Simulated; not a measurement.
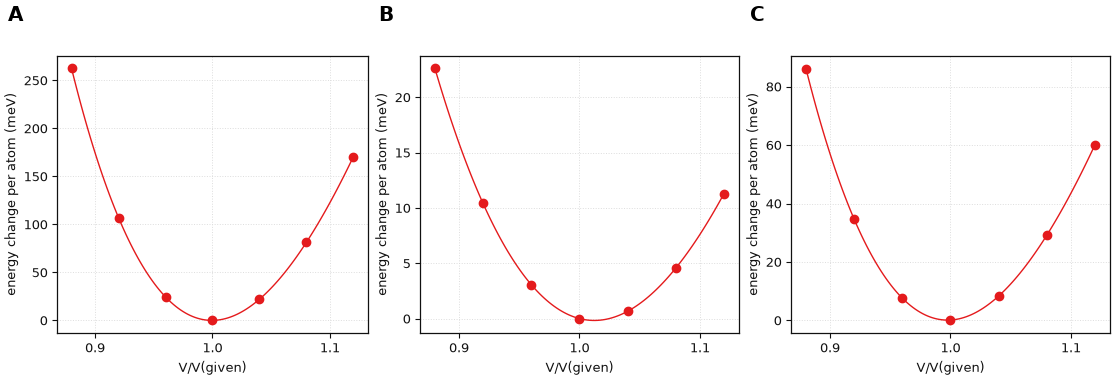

Each panel shows the energy change per atom against V/V(given) for one of these solids: As, Fm-3m (No. 225), 19.1 Å³/atom; Ca, Fd-3m (No. 227), 81.1 Å³/atom; Os, Fd-3m (No. 227), 21.0 Å³/atom.

Calculation: plane-wave DFT, scalar-relativistic PAW made under PBE with cores redone for the functional, no dispersion; the given relaxed cell is scaled uniformly, energy at zero smearing counts from the unscaled cell, pressure at the given Fermi-Dirac smearing is positive in compression. Level: r2SCAN, no spin polarisation.

Q: Match the panels to the solids.

A: A is Os (energy change per atom from 0 meV to 263 meV, V0 21 Å³/atom, B0 221 GPa); B is Ca (energy change per atom from 0.00 meV to 22.61 meV, V0 82.13 Å³/atom, B0 4.46 GPa); C is As (energy change per atom from 0.00 meV to 86.20 meV, V0 19.06 Å³/atom, B0 82.9 GPa).

Run times: 21 timed runs behind this (r2SCAN equation of state) needed 4 to 16 s of wall time each (median 9 s), on one thread of Intel Xeon Platinum 8259CL (Skylake/Cascade Lake). The hosts were shared, so the times are rough. The program was a development build.
